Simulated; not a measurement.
## fcc Au(100) / fcc Cu(100) interface: transmission and 2AR

Wanted: 2AR for the fcc Au(100) / fcc Cu(100) interface, at several levels.

Method: plane-wave DFT, PBE, PAW files; ballistic transport by layer matching (Landauer), zero bias; PAW set soft_1, in the first sound run; inputs show where later runs differ.

## 1. The structure

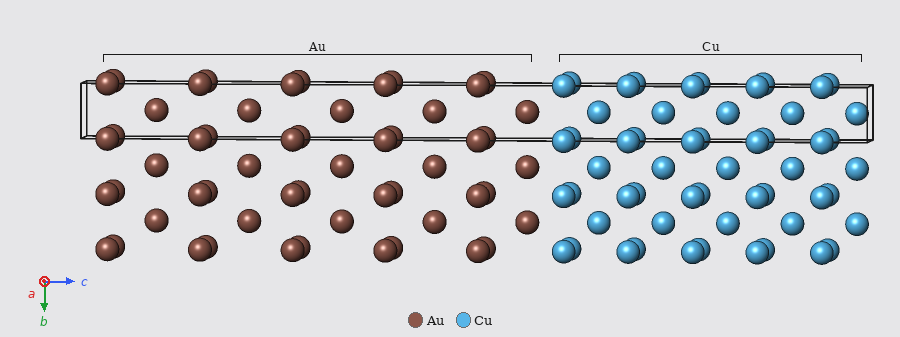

The starting structure, seen from the side, with the c axis across the page (gold brown, copper blue). 1×3×1 cells are drawn. Some periodic images of atoms are drawn too.

The cell holds 20 atoms: 10 Au and 10 Cu. Cell: a = 2.720 Å, b = 2.720 Å, c = 38.885 Å, α = 90.0°, β = 90.0°, γ = 90.0°. It derives from Au and Cu. Regions: Au, 10 atoms (10 Au); Cu, 10 atoms (10 Cu). The structure's axis is c.

## 2. Transmission: PBE

Both metals share one in-plane lattice, the mean of the two, each at its own atomic volume. The two leads are named in the middle of each metal, so that only one of the cell's two interfaces is crossed. The mesh across the current, 46×46, is finer than the density's, because channels open and close sharply across the zone. Energies from -0.27 to 0.27 eV in steps of 0.036 eV cover the slope of the Fermi function at 300 K, so the program can form a conductance.

File input.yaml:

```yaml
crystal:
  lattice:
    - [2.71996048, 0.0, 0.0]
    - [0.0, 2.71996048, 0.0]
    - [0.0, 0.0, 38.8845442776]
  atoms:
    - { symbol: Au, position: [0.0, 0.0, 0.0257171588] }
    - { symbol: Au, position: [0.5, 0.5, 0.0846638377] }
    - { symbol: Au, position: [0.0, 0.0, 0.1436105167] }
    - { symbol: Au, position: [0.5, 0.5, 0.2025571956] }
    - { symbol: Au, position: [0.0, 0.0, 0.2615038745] }
    - { symbol: Au, position: [0.5, 0.5, 0.3204505535] }
    - { symbol: Au, position: [0.0, 0.0, 0.3793972324] }
    - { symbol: Au, position: [0.5, 0.5, 0.4383439113] }
    - { symbol: Au, position: [0.0, 0.0, 0.4972905903] }
    - { symbol: Au, position: [0.5, 0.5, 0.5562372692] }
    - { symbol: Cu, position: [0.0, 0.0, 0.6062372692] }
    - { symbol: Cu, position: [0.5, 0.5, 0.6472905903] }
    - { symbol: Cu, position: [0.0, 0.0, 0.6883439113] }
    - { symbol: Cu, position: [0.5, 0.5, 0.7293972324] }
    - { symbol: Cu, position: [0.0, 0.0, 0.7704505535] }
    - { symbol: Cu, position: [0.5, 0.5, 0.8115038745] }
    - { symbol: Cu, position: [0.0, 0.0, 0.8525571956] }
    - { symbol: Cu, position: [0.5, 0.5, 0.8936105167] }
    - { symbol: Cu, position: [0.0, 0.0, 0.9346638377] }
    - { symbol: Cu, position: [0.5, 0.5, 0.9757171588] }
kpoints:
  mp_grid: { grid: [14, 14, 1] }
hamiltonian:
  xc: pbe
  pseudopotentials: { kind: paw, paw: { folder: soft_1 } }
scf:
  occupations: { method: fermi_dirac, width: 0.1 }
output:
  transmission:
    leads: [[4, 5], [14, 15]]
    kmesh: [46, 46]
    e_range: [-0.27, 0.27]
    de: 0.036
  write_potential: true
  write_density: true
  volumetric_format: npy
  elf: true
```

Run with:

```sh
dft run input.yaml --threads 4 --pin off --max-ram 15360MiB --backend cpu --events-out ev --progress --plain --runs-dir out
```

Numbers of over 12 decimals in the logs are rounded to 6 here.

The log of the run:

```text
Engine: dft, aarch64-unknown-linux-gnu
Pseudopotentials: kind: paw
Pseudopotential: Au, paw, valence charge 19, recommended cutoff 420 eV (normal), soft_1/Au.paw
Pseudopotential: Cu, paw, valence charge 19, recommended cutoff 420 eV (normal), soft_1/Cu.paw
Functional definition: PBE
  parameter kappa = 0.804
  parameter beta = 0.066725
  exchange = pbe_x(kappa = kappa, mu = beta*pi^2/3)
  correlation = pbe_c(beta = beta)
Crystal: 20 atoms, lattice volume = 287.675 Å³
Basis set: ecut = 420 eV, 5725 PW (Γ)
Bands: 228, of which v1, the nominal top of the filled ones, is band 190 counted from 1 (189 counted from 0)
Symmetry: 16 space group operations
Space group: P4/nmm (ITA 129), of the structure as read, at distance tolerance 6.6e-5 Å
k-points: 36 of 196
Non-local potential: Au, projectors of the file, l = 0: 3, l = 1: 2, l = 2: 2, l = 3: 1
Non-local potential: Cu, projectors of the file, l = 0: 3, l = 1: 2, l = 2: 3, l = 3: 1
PAW form: soft (Blöchl's): semilocal exchange-correlation on the pseudo side does not see the compensation charge
PAW one-centre angular grid: Au, 590 points (default); XC on 64 Gauss nodes
PAW one-centre angular grid: Cu, 590 points (default); XC on 64 Gauss nodes
Initial density: superposition of atomic densities (chi_scale 0.1, normalization cell, long waves of neutral atoms (reshape's long-wave potential 107.48 eV rms, cloud 2.68 Å wide))
Initial wavefunctions: pseudopotential atomic-orbital guess
Functional: x = pbe(κ = 0.804, μ = 0.219515), c = pbe(β = 0.066725)
SCF iter   1: F=—  HF=-197787.819381 eV  |F-HF|=—  |Δ(HF+E_count)|=         —  Δρ=1.64e-1  dr2=1.39e3  ethr=3.10e-3  ⟨swp⟩=4.4  Hψ=24589  notcnv=0  defer=280
preconditioner: auto → Kerker (q_TF=auto, 2.858 Å⁻¹)  [metal: Δε(μ)=0.007 eV  Ē_g=10.363 eV  σ=0.100 eV  W_gap=0.02  n_scr=118 (ndim 8)  ℏωp=32.5 eV  f_vac=0.000  D(μ)=13.92/eV (n_scr^D=128)]
SCF iter   2: F=—  HF=-197772.693170 eV  |F-HF|=—  |Δ(HF+E_count)|=    1.51e1  Δρ=8.24e-2  dr2=5.57e2  ethr=3.10e-3  ⟨swp⟩=2.1  Hψ=13698  notcnv=0  defer=785
SCF iter   3: F=—  HF=-197765.917405 eV  |F-HF|=—  |Δ(HF+E_count)|=    6.78e0  Δρ=4.59e-2  dr2=1.08e2  ethr=3.10e-3  ⟨swp⟩=2.2  Hψ=16751  notcnv=0  defer=867
SCF iter   4: F=—  HF=-197763.998014 eV  |F-HF|=—  |Δ(HF+E_count)|=    1.92e0  Δρ=2.85e-2  dr2=2.38e1  ethr=3.10e-3  ⟨swp⟩=2.2  Hψ=13103  notcnv=0  defer=888
SCF iter   5: F=—  HF=-197763.204889 eV  |F-HF|=—  |Δ(HF+E_count)|=   7.93e-1  Δρ=9.20e-3  dr2=3.71e0  ethr=3.10e-3  ⟨swp⟩=2.2  Hψ=8924  notcnv=0  defer=886
SCF iter   6: F=—  HF=-197763.170405 eV  |F-HF|=—  |Δ(HF+E_count)|=   3.45e-2  Δρ=7.54e-3  dr2=3.30e0  ethr=9.77e-4  ⟨swp⟩=2.1  Hψ=9492  notcnv=0  defer=887
SCF iter   7: F=—  HF=-197763.101358 eV  |F-HF|=—  |Δ(HF+E_count)|=   6.90e-2  Δρ=6.02e-3  dr2=8.04e-1  ethr=8.69e-4  ⟨swp⟩=1.9  Hψ=7512  notcnv=0  defer=887
SCF iter   8: F=—  HF=-197763.072607 eV  |F-HF|=—  |Δ(HF+E_count)|=   2.88e-2  Δρ=2.02e-3  dr2=3.93e-1  ethr=2.11e-4  ⟨swp⟩=1.1  Hψ=8429  notcnv=0  defer=888
SCF iter   9: F=—  HF=-197763.063607 eV  |F-HF|=—  |Δ(HF+E_count)|=   9.00e-3  Δρ=1.85e-3  dr2=1.82e-1  ethr=1.03e-4  ⟨swp⟩=1.1  Hψ=7968  notcnv=0  defer=886
SCF iter  10: F=—  HF=-197763.060570 eV  |F-HF|=—  |Δ(HF+E_count)|=   3.04e-3  Δρ=5.73e-4  dr2=1.46e-2  ethr=4.80e-5  ⟨swp⟩=1.1  Hψ=7724  notcnv=0  defer=880
SCF iter  11: F=—  HF=-197763.060297 eV  |F-HF|=—  |Δ(HF+E_count)|=   2.73e-4  Δρ=3.18e-4  dr2=2.36e-3  ethr=3.85e-6  ⟨swp⟩=1.0  Hψ=7383  notcnv=0  defer=880
SCF iter  12: F=—  HF=-197763.060256 eV  |F-HF|=—  |Δ(HF+E_count)|=   4.09e-5  Δρ=2.68e-4  dr2=4.78e-4  ethr=6.20e-7  ⟨swp⟩=2.0  Hψ=8940  notcnv=0  defer=880
SCF iter  13: F=—  HF=-197763.060244 eV  |F-HF|=—  |Δ(HF+E_count)|=   1.23e-5  Δρ=9.42e-5  dr2=1.87e-4  ethr=1.26e-7  ⟨swp⟩=2.0  Hψ=10199  notcnv=0  defer=880
SCF iter  14: F=—  HF=-197763.060250 eV  |F-HF|=—  |Δ(HF+E_count)|=   6.15e-6  Δρ=4.20e-5  dr2=5.83e-5  ethr=4.93e-8  ⟨swp⟩=1.1  Hψ=7316  notcnv=0  defer=880
SCF iter  15: F=—  HF=-197763.059894 eV  |F-HF|=—  |Δ(HF+E_count)|=   3.57e-4  Δρ=1.92e-5  dr2=7.18e-6  ethr=1.53e-8  ⟨swp⟩=1.1  Hψ=7724  notcnv=0  defer=880
SCF iter  16: F=—  HF=-197763.059894 eV  |F-HF|=—  |Δ(HF+E_count)|=   1.58e-7  Δρ=5.98e-6  dr2=1.21e-6  ethr=1.89e-9  ⟨swp⟩=1.3  Hψ=7333  notcnv=0  defer=880
SCF iter  17: F=—  HF=-197763.059893 eV  |F-HF|=—  |Δ(HF+E_count)|=   4.86e-8  Δρ=7.51e-6  dr2=1.11e-6  ethr=3.19e-10  ⟨swp⟩=2.0  Hψ=9970  notcnv=0  defer=880
SCF iter  18: F=—  HF=-197763.059893 eV  |F-HF|=—  |Δ(HF+E_count)|=   3.25e-8  Δρ=2.53e-6  dr2=2.16e-7  ethr=2.92e-10  ⟨swp⟩=1.1  Hψ=7317  notcnv=0  defer=880
SCF iter  19: F=-197763.059893 eV  HF=-197763.059893 eV  |F-HF|=4.94e-8  |Δ(HF+E_count)|=   1.43e-8  Δρ=2.15e-6  dr2=4.98e-8  ethr=2.63e-11  ⟨swp⟩=9.4  Hψ=30590  notcnv=0
SCF 1 converged in 19 iterations: F = -197763.059893 eV  dr2 = 4.98e-8
  greatest PAW one-centre occupation: 1.000 electrons in one spin orbital (limit 2), on the Au atom at site 9 (counted from 0), in its partial waves of l = 0
transmission: 930 of 9300 steps passed
transmission: 1860 of 9300 steps passed
[...]
transmission: 9300 of 9300 steps passed
SCF converged after 19 iterations
Free energy (F): -197763.059893 eV
Harris-Foulkes:  -197763.059893 eV  (|F-HF|=4.94e-8)
Internal energy: -197762.872335 eV  (E = F + TS)
E sigma→0 (E₀):  -197762.966114 eV
Entropy (-TS):   -0.187559 eV (-9.378 meV/atom)
Fermi energy:    18.944455 eV
--- Per-component energies (eV) ---
  E_band       = -5586.504493
  E_kinetic    = 8403.648312
  E_local      = -152954.432680  (includes V_loc(G=0)·N_el)
  E_nonlocal   = 9882.421008
  E_hartree    = 71985.584926
  E_xc         = -2846.807970
  E_vxc        = -3511.035541  (∫ρ·V_xc dr)
  E_paw        = -115467.740250  (= ΣΔE_a)
  E_vpaw       = -11378.338924  (= ΣTr[D̂ρ^β])
  E_aug_tail   = 0.026901  (compensation charges beyond the density's cutoff)
  E_ewald      = -16765.572582
  E_smearing   = -0.187559  (= −TS)
  E_closure    = -0.000000  (closes the sum)
  Σ components = -197763.059893   (vs F -197763.059893, Δ=0.00e0)
--- Band table (eV; the first three rows and the last of 36) ---
  k-point 0: bands = [... 186 lower, 17.1981, 17.1981, 17.2005, 17.2774, 17.3110, 17.3499, 17.3499, 17.4375, ... 34 higher]
  k-point 1: bands = [... 186 lower, 17.2010, 17.2194, 17.2753, 17.3175, 17.3253, 17.3886, 17.4296, 17.5580, ... 34 higher]
  k-point 2: bands = [... 186 lower, 17.2400, 17.3260, 17.3320, 17.3332, 17.3773, 17.4046, 17.4117, 18.2023, ... 34 higher]
  k-point 35: bands = [... 186 lower, 21.4991, 21.4991, 21.6124, 21.6124, 22.5865, 22.5865, 22.6193, 22.6193, ... 34 higher]
--- Transmission ---
  basis      : 69 plane waves across, 31 finite elements along
  points     : 300, standing for a mesh of 46 x 46
  filling    : by the input's occupations and mesh, since the crystals that have channels conduct as metals do. If one of these is a semiconductor, that mesh has misplaced its level
  energies   : 16 from -0.270000 to 0.270000 eV about the Fermi level, 0.036000 eV apart; the leads are filled to 0.000000 eV, and channels, transmission and decay are at 0.018000 eV
  crystal 0  : Au1, at the sites [4, 5], period 2.2921 Å, over 22.92 Å; its Hamiltonian steps by up to 4.1 meV
    offset         : up to 0.0000 Å between an atom of the period and one for which it stands
    filled         : 7.8 meV under the level at which it is neutral
    channels       : 8.487713e-1 a spin
    conductance    : 8.9090e14 S/m² at 300 K; may be off by some 0.0 % by where its bands' edges are placed, 2.0 % from the k-mesh, 0.1 % from the distance to neutral
    slowest decay  : 0.0186 /Å at (0.0652, 0.0000)
  crystal 1  : Cu1, at the sites [14, 15], period 1.5963 Å, over 15.96 Å; its Hamiltonian steps by up to 1.2 meV
    offset         : up to 0.0000 Å between an atom of the period and one for which it stands
    filled         : 32.8 meV over the level at which it is neutral
    channels       : 1.059074e0 a spin
    conductance    : 1.1073e15 S/m² at 300 K; may be off by some 0.0 % by where its bands' edges are placed, 2.0 % from the k-mesh, 0.6 % from the distance to neutral
    slowest decay  : 0.0318 /Å at (0.4565, 0.0652)
  junction   : crystal 0 to crystal 1, 12.01 to 29.86 Å
    transmission   : 7.647727e-1 a spin
    conductance    : 8.0364e14 S/m² at 300 K (8.0754e14 on every other point, 8.0378e14 on every other energy)
    error estimate : 0.0 % from the energy spacing and 0.1 % from band edges of the leads and from resonances (wavevectors taken as independent; lower de), 1.6 % from the k-mesh, 0.1 % from the steps of its leads' Hamiltonians or their offsets (lay more layers), 0.1 % from the distance to neutral
    resistance     : 2.3153e-4 Ω µm² beyond half of each lead's own
```

Elapsed: 3.7 min, on 4 threads of Arm Neoverse V1, shared host; peak memory 2.5 GiB.

Reading the cycles: dr2 is the Hartree energy of the density residual (eV), the measure of convergence; HF is the Harris–Foulkes estimate of the energy, which meets the free energy F at convergence.

This step gave:

| Property | Result |
| --- | --- |
| free energy | -197763.0599 eV |
| energy at zero smearing | -197762.9661 eV |
| Fermi energy | 18.94 eV |
| cell area | 7.398 Å² |
| step of the lead's potential | 4.1 meV |
| ballistic conductance of the lead | 8.91e14 S/m² |
| estimated errors of the lead's conductance | 0, 2, 0.1 % (band edges, k-mesh, distance from neutral) |
| lead conductance per cell | 0.8507 G₀ |
| step of the upper lead's potential | 1.2 meV |
| ballistic conductance of the upper lead | 1.11e15 S/m² |
| conductance of the junction | 8.04e14 S/m² |
| junction conductance per cell | 0.7673 G₀ |
| estimated errors of the junction's conductance | 0, 0.1, 1.6, 0.1, 0.1 % (energy step, band edges, k-mesh, leads' steps, distance from neutral) |
| area resistance that the stack adds (contact term taken off, spin by spin) | 0.2315 fΩ m² |

Per spin. Transmission, zone mean against energy, zero at the Fermi level:

```csv
energy (eV),"transmission, zone mean"
-0.270,0.760
-0.234,0.759
-0.198,0.771
-0.162,0.768
-0.126,0.769
-0.090,0.765
-0.054,0.764
-0.018,0.768
0.018,0.765
0.054,0.771
0.090,0.774
0.126,0.774
0.162,0.771
0.198,0.768
0.234,0.765
0.270,0.770
```

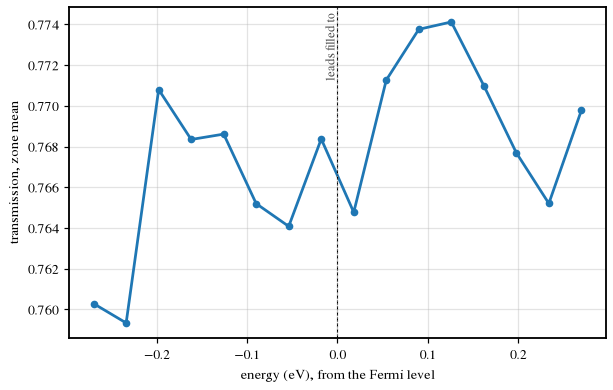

Transmission, zone mean against energy.

Per spin. The open channels, zone mean by energy, zero at the Fermi level:

```csv
energy (eV),lead,upper lead
-0.270,0.839,1.03
-0.234,0.830,1.03
-0.198,0.845,1.03
-0.162,0.841,1.05
-0.126,0.841,1.04
-0.090,0.845,1.03
-0.054,0.839,1.05
-0.018,0.851,1.06
0.018,0.849,1.06
0.054,0.860,1.06
0.090,0.864,1.07
0.126,0.866,1.08
0.162,0.870,1.08
0.198,0.873,1.08
0.234,0.860,1.08
0.270,0.871,1.08
```

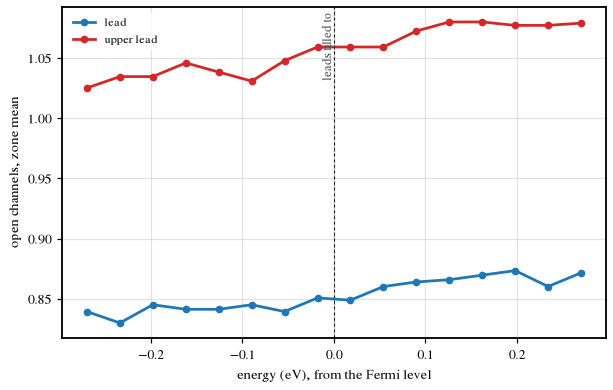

Open channels, zone mean against energy.

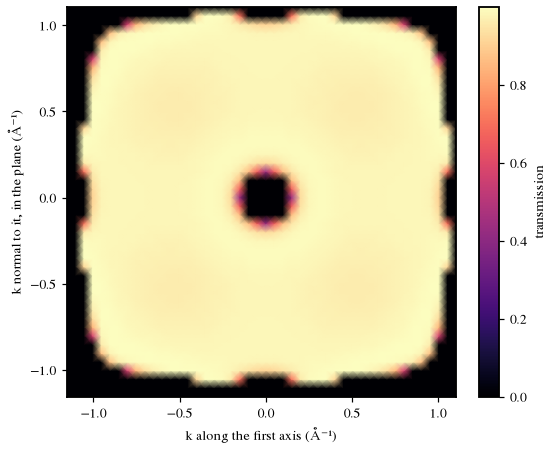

Transmission over k1 and k2. At -0.0180 eV from the Fermi level (the log's summary may quote the solved energy on the other side of it).

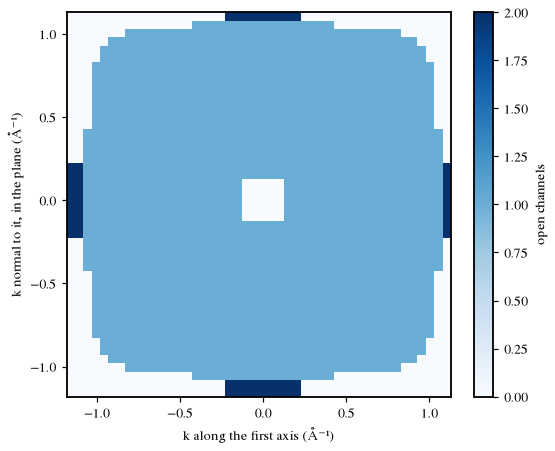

Open channels over k1 and k2. At -0.0180 eV from the Fermi level (the log's summary may quote the solved energy on the other side of it).

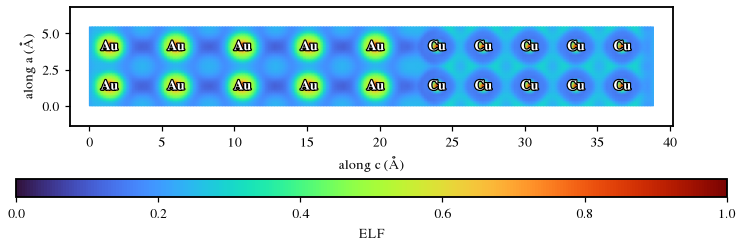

ELF in the ca plane at fractional y = 0.000, with atoms of Au and Cu within 0.2 Å of it. It is the smooth field of the valence electrons, not physical close to the nuclei. The map starts off the cell's origin, so that atoms lie inside it.

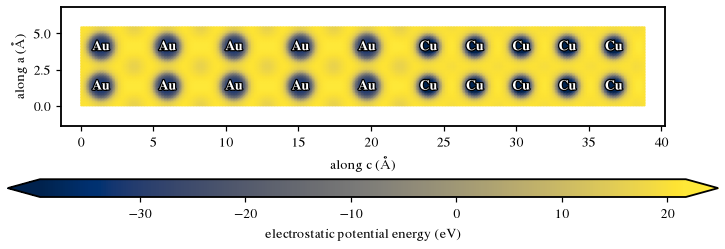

Electrostatic potential energy in the ca plane at fractional y = 0.000, with atoms of Au and Cu within 0.2 Å of it. With pseudopotentials it is smooth inside the atoms' cores, unlike the true potential. The map starts off the cell's origin, so that atoms lie inside it.

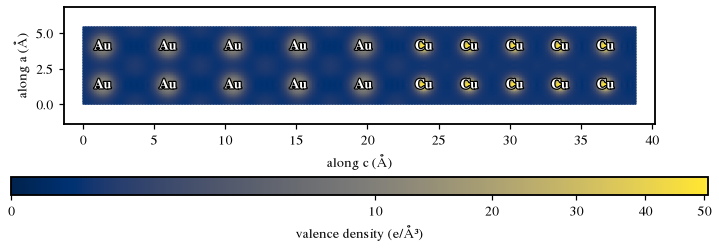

Valence density in the ca plane at fractional y = 0.000, with atoms of Au and Cu within 0.2 Å of it. It is the smooth field of the valence electrons, not physical close to the nuclei. The map starts off the cell's origin, so that atoms lie inside it. The colour scale is stretched toward low values.

The larger of the two leads' potential steps is 4.1 meV from period to period, small in itself. The program estimates the junction's conductance to 1.6 % from the k-mesh, 0.1 % from the leads' distance from neutral and 0.1 % from their steps.

## 3. Resistance: PBE

This step: plane-wave DFT, PBE, PAW files; ballistic transport by layer matching (Landauer), zero bias; specific resistance of one interface, 1/T less the mean of the leads' 1/N; PAW set soft_1.

This step gave:

* area resistance: 0.2308 fΩ m²
* T over the leads' mean channel count: 0.8050
* twice the interface resistance (2AR, or 2AR* for magnets): 0.4617 fΩ m²

Twice the interface resistance is 0.462 fΩ m² here.

By hand, with T and the leads' channels N averaged over the energies near the Fermi level: RA = A (h/2e²)(1/T − ½[1/N₁ + 1/N₂]) = 7.398×10⁻²⁰ m² × 12 906 Ω × (1/0.7671 − ½[1/0.8497 + 1/1.056]) = 0.231 fΩ m².

## 4. Transmission: PBE, coarse mesh, least span asked of the mesh across the current 40 Å

The same cell on a mesh a third as fine shows what a quick run would give. To save time only the energies from -0.06 to 0.06 eV are solved. The mesh is 16×16 and the cutoff, the files' own for this level, 420 eV.

This step: plane-wave DFT, PBE, PAW files; ballistic transport by layer matching (Landauer), zero bias; PAW set soft_1.

input.yaml: that of step 2 with these lines changed.

```diff
@@ -36,5 +36,5 @@
     leads: [[4, 5], [14, 15]]
-    kmesh: [46, 46]
-    e_range: [-0.27, 0.27]
-    de: 0.036
+    kmesh: [16, 16]
+    e_range: [-0.06, 0.06]
+    de: 0.04
   write_potential: true
@@ -42,2 +42 @@
   volumetric_format: npy
-  elf: true
```

The log of the run:

```text
[...]
Crystal: 20 atoms, lattice volume = 287.675 Å³
Basis set: ecut = 420 eV, 5725 PW (Γ)
Bands: 228, of which v1, the nominal top of the filled ones, is band 190 counted from 1 (189 counted from 0)
Symmetry: 16 space group operations
[...]
k-points: 36 of 196
[...]
SCF iter   1: F=—  HF=-197787.819381 eV  |F-HF|=—  |Δ(HF+E_count)|=         —  Δρ=1.64e-1  dr2=1.39e3  ethr=3.10e-3  ⟨swp⟩=4.4  Hψ=24589  notcnv=0  defer=280
[...]
SCF iter  19: F=-197763.059893 eV  HF=-197763.059893 eV  |F-HF|=4.94e-8  |Δ(HF+E_count)|=   1.43e-8  Δρ=2.15e-6  dr2=4.98e-8  ethr=2.63e-11  ⟨swp⟩=9.4  Hψ=30590  notcnv=0
SCF 1 converged in 19 iterations: F = -197763.059893 eV  dr2 = 4.98e-8
[...]
transmission: 141 of 1395 steps passed
transmission: 279 of 1395 steps passed
[...]
transmission: 1395 of 1395 steps passed
SCF converged after 19 iterations
Free energy (F): -197763.059893 eV
[...]
Internal energy: -197762.872335 eV  (E = F + TS)
E sigma→0 (E₀):  -197762.966114 eV
Entropy (-TS):   -0.187559 eV (-9.378 meV/atom)
Fermi energy:    18.944455 eV
[...]
--- Band table (eV; the first three rows and the last of 36) ---
  k-point 0: bands = [... 186 lower, 17.1981, 17.1981, 17.2005, 17.2774, 17.3110, 17.3499, 17.3499, 17.4375, ... 34 higher]
  k-point 1: bands = [... 186 lower, 17.2010, 17.2194, 17.2753, 17.3175, 17.3253, 17.3886, 17.4296, 17.5580, ... 34 higher]
  k-point 2: bands = [... 186 lower, 17.2400, 17.3260, 17.3320, 17.3332, 17.3773, 17.4046, 17.4117, 18.2023, ... 34 higher]
  k-point 35: bands = [... 186 lower, 21.4991, 21.4991, 21.6124, 21.6124, 22.5865, 22.5865, 22.6193, 22.6193, ... 34 higher]
--- Transmission ---
  basis      : 69 plane waves across, 31 finite elements along
  points     : 45, standing for a mesh of 16 x 16
[...]
channels       : 8.593750e-1 a spin
    conductance    : none, the energies end too early or step too widely for 300 K: set another output.transmission.e_range or a lower de, or, where they end at an eighth of basis.ecutwfc, a higher one
    slowest decay  : 0.0214 /Å at (0.0625, 0.0000)
[...]
channels       : 1.082031e0 a spin
[...]
slowest decay  : 0.0774 /Å at (0.5000, 0.4375)
  junction   : crystal 0 to crystal 1, 12.01 to 29.86 Å
    transmission   : 7.904281e-1 a spin
[...]
```

Wall time 87 s (4 threads); peak memory 2.5 GiB.

The run finished; it serves as a test, and its numbers are not taken as the result.

## 5. Resistance: PBE, coarse mesh

This step: plane-wave DFT, PBE, PAW files; ballistic transport by layer matching (Landauer), zero bias; specific resistance of one interface, 1/T less the mean of the leads' 1/N; PAW set soft_1.

Numbers from this step:

```yaml
area_resistance: 0.2153 fΩ m²
t_over_the_leads_mean_channel_count: 0.8105
twice_the_interface_resistance_2ar_or_2ar_star_for_magnets: 0.4305 fΩ m²
```

Twice the interface resistance is 0.431 fΩ m² here, against 0.462 in the first run; 81.1 % of the two leads' mean channel count pass, 80.5 % before.

(Part 1 of 3 ends here.)

[Logs are printed without paths, hosts, clocks, repeated set-up lines and the standing remarks that a program may print on its own settings, such as how far it seeks lower states.]

[Hosts, paths, dates, database ids (printed as entryN), source tags and the programs' standing remarks are cut or masked in the printed files.]
